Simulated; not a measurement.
# SnI2: what the fields show

Input file:

```
crystal:
  lattice:
    - [0.0, 3.9144023984, 3.9144023984]
    - [3.9144023984, 0.0, 3.9144023984]
    - [3.9144023984, 3.9144023984, 0.0]
  atoms:
    - { symbol: Sn, position: [0.0, 0.0, 0.0] }
    - { symbol: I, position: [0.25, 0.25, 0.25] }
    - { symbol: I, position: [0.75, 0.75, 0.75] }
kpoints:
  mp_grid: { grid: [6, 6, 6] }
  band_path:
    path:
      - [0.0, 0.0, 0.0]
      - [0.5, 0.0, 0.5]
      - [0.625, 0.25, 0.625]
      - [0.375, 0.375, 0.75]
      - [0.5, 0.5, 0.5]
      - [0.5, 0.25, 0.75]
      - [0.0, 0.5, 0.5]
      - [0.0, 0.234375, 0.234375]
    npoints: 1
hamiltonian:
  xc: r2scan
scf:
  occupations: { method: fixed }
  n_extra_bands: 4
output:
  forces: true
  stress: true
  eigenvalues: true
  write_density: true
  write_potential: true
  elf: true
  volumetric_format: npy
```

Command:

```sh
dft run input.yaml --threads 4 --pin off --max-ram 4608MiB --backend cpu --events-out ev --progress --plain --runs-dir out
```

Below, planes, directions and counts refer to the conventional cell (a = 7.83 Å, b = 7.83 Å, c = 7.83 Å, α = 90.00°, β = 90.00°, γ = 90.00°).

Space group Fm-3m; started from the fluorite prototype, which need not be the ambient phase.

Level of theory: DFT, r2SCAN, plane waves, PAW.

In a PAW calculation such maps are meaningful between the atoms, not at the nuclei.

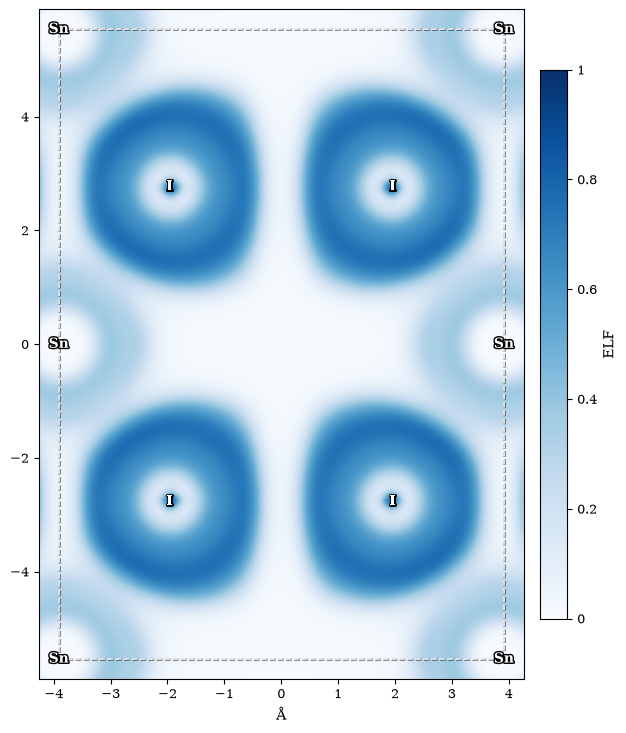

Figure 1. Electron localisation function on the (101) plane of the conventional cell.

**What does the map show?**

- Atoms in the plane: Sn and I.
- Sn–I (3.39 Å): the ELF peaks at about 0.75 in the valence shell of I, 1.3 Å from its nucleus, and drops to about 0.25 between the two atoms.

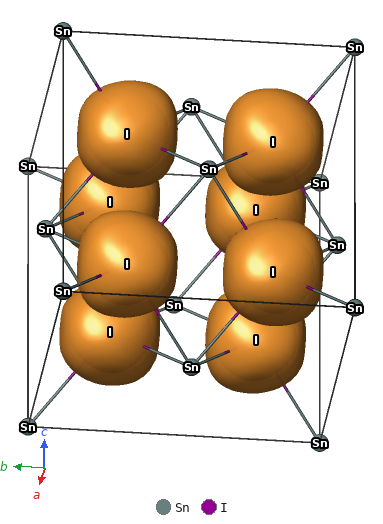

Figure 2. Isosurface of the ELF at 0.7 (orange), seen at an oblique angle. Core shells and regions of very low density are left out. Sticks mark near contacts.

**Describe the localisation domains.**

At this value the surface marks out eight regions wrapped around I (the valence shell of each), counted in one cell of 12 atoms. Any copies at cell faces, edges or corners count once.

**Does the calculation give a band gap?**

It is gapped, with a Kohn–Sham gap of 1.8 eV on the k-point mesh, an upper bound to the gap of this method.

Time and hardware: the r2SCAN single point behind this (3 atoms in its input) took 3.3 s (wall time) on 4 threads of Arm Neoverse V1, with a peak memory of 0.82 GiB. The host was shared with other jobs. The program was a development build.
